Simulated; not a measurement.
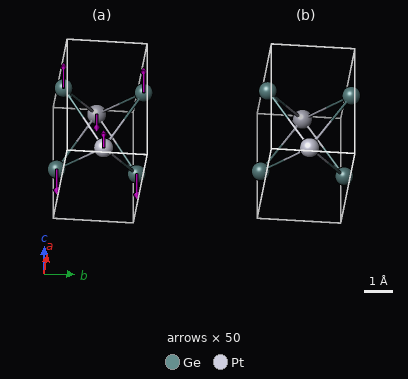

The structure of solid GePt (built on the AuCd (B19)_51 type) before (left) and after (right) a relaxation, at one scale. The purple arrows give the displacements (the part carried along by the change of the cell is left out), magnified 50 times.

A ball-and-stick model of the cell of the calculation, seen from a free direction.

Case: AuCd (B19) type (Pmma, No. 51).

Level of theory: DFT PBE, scalar-relativistic, plane waves, PAW.

Input file:
```yaml
crystal:
  lattice:
    - [4.6743492863, 0.0, 0.0]
    - [0.0, 2.9250073084, 0.0]
    - [0.0, 0.0, 4.7608022349]
  atoms:
    - { symbol: Ge, position: [0.75, 0.0, 0.7124747417] }
    - { symbol: Ge, position: [0.25, 0.0, 0.2875252583] }
    - { symbol: Pt, position: [0.75, 0.5, 0.1945095651] }
    - { symbol: Pt, position: [0.25, 0.5, 0.8054904349] }
basis:
  ecutwfc: 420
kpoints:
  mp_grid: { grid: [10, 16, 10] }
hamiltonian:
  xc: pbe
scf:
  occupations: { method: gaussian, width: 0.1 }
output:
  forces: true
  stress: true
  eigenvalues: true
relax:
  adjacent_minimum: "off"
  f_tol: 0.01
  max_steps: 80
  cell: { stress_tol: 0.05 }
```

Run as
```bash
dft run input.yaml --threads 1 --pin off --max-ram 2560MiB --backend cpu --events-out ev --progress --plain --runs-dir out
```

What changed between the two?

The largest moves relative to the cell, 0.023 Å, are those of Ge1 and Ge2. Ge2 goes along −c. Largest moves by element: Ge 0.023 Å, Pt 0.016 Å. Cell: a 4.674 → 4.770 Å (+2.0 %), b 2.925 → 3.052 Å (+4.4 %), c 4.761 → 4.497 Å (−5.5 %). Volume +0.6 %. Among the contacts that change: Ge1–Pt3 2.867 → 2.790 Å, Ge1–Pt3 (another image) 2.721 → 2.646 Å, Ge1–Pt4 2.792 → 2.857 Å. The space group stays Pmma (No. 51). The energy falls by 4.4 meV per atom in 8 accepted moves (10 points after the start). Largest force component: 0.045 eV/Å at the start, 0.00051 eV/Å at the end. The pressure goes from 0.54 to −0.03 GPa. The line search rejected the trial step at point 3 of the run, counted from 0. At 1 point the geometry stayed and the basis and grid were re-selected for the new cell (energy shift of less than 0.05 meV per atom at most each time). Cost: 6.5 min on 1 thread of Intel(R) Xeon(R) Platinum 8375C CPU @ 2.90GHz (Ice Lake) (shared host), peak memory 0.86 GiB.
